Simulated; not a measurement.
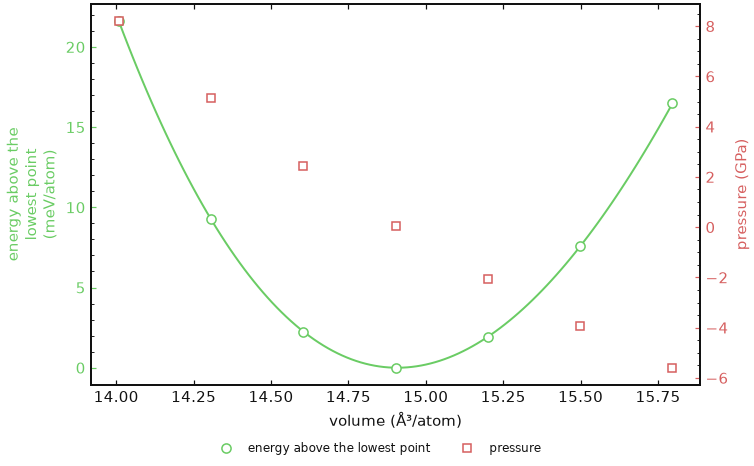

The figure shows the energy above the lowest point and pressure against volume for HgO, space group Fm-3m (No. 225) (one of a set of cubic test structures, which need not be the stable phase).

Computed with a development build: equation of state of a cubic crystal from periodic Kohn-Sham density functional theory without spin, third-order Birch-Murnaghan fit to the free energies; pressure corrected for the finite basis. Level: PBE, no spin-orbit coupling.

structure type rock salt; atoms in cell 2; space group number 225; lattice centring face-centred primitive; k mesh 38×38×38; occupation method Fermi–Dirac; occupation width 0.06123 eV; wave cutoff 420 eV; datasets soft-1 PAW; density tolerance 1e−07 eV; bands 17; density cutoff ratio 4; search for lower states default.

Q: How stiff is the solid, and where is its volume at rest?

A: A third-order Birch–Murnaghan fit gives V0 = 14.91 Å³/atom, B0 = 112 GPa and B′ = 5.2.

Q: Read off the course of the pressure.

A: It falls from 8.2 GPa at volume 14.01 Å³/atom to −5.6 GPa at 15.80 Å³/atom, and changes sign near 14.91 Å³/atom.

Caveats: cubic model structure, not the ambient form.
